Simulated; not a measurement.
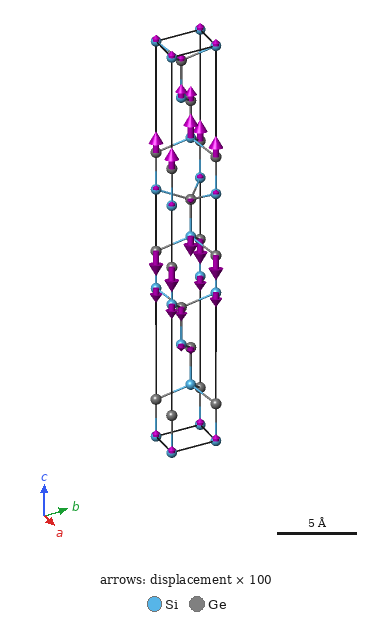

A relaxation of crystalline SiGe (a generated structure, set up in P3m1). The starting structure is drawn; purple arrows show the displacements (the part carried along by the change of the cell is left out), magnified 100 times.

A ball-and-stick model of the cell of the calculation, seen slightly off an axis.

Case: stacking ABCABABC.

Theory: DFT PBE, scalar-relativistic, plane waves, PAW. (plane-wave cutoff 420 eV; k-point mesh 12 × 12 × 2; occupations gaussian; smearing width 0.02 eV; no spin polarisation; cell and atoms relaxed; force threshold 0.01 eV/Å; at most 45 steps)

> What happened in the run?

The energy falls by 11.5 meV per cell of the calculation in 3 accepted moves (4 points after the start). Largest force component: 0.15 eV/Å at the start, 0.00021 eV/Å at the end. The pressure goes from 0.07 to 0.00 GPa. At 1 point the geometry stayed and the basis and grid were re-selected for the new cell (energy shift of 0.1 meV per cell of the calculation at most each time). The largest moves relative to the cell, 0.017 Å, are those of Ge and Si atoms. Largest moves by element: Ge 0.017 Å, Si 0.016 Å. The volume changes by +0.1 %, with a = b 3.943 → 3.955 Å (+0.3 %), c 26.046 → 25.909 Å (−0.5 %). Near-neighbour distances that change, for instance: Ge–Si 2.442 → 2.424 Å, Ge–Si 2.418 → 2.424 Å. The space group stays P3m1 (No. 156).

The PBE cell relaxation behind this (16 atoms in its input) took 11 min (wall time) on one thread of Arm Neoverse V2, with a peak memory of 1.1 GiB. Command: `dft run input.yaml --threads 1 --pin off --max-ram 2560MiB --backend cpu --events-out ev --progress --plain --runs-dir out`. The host was shared, and the program was a development build.
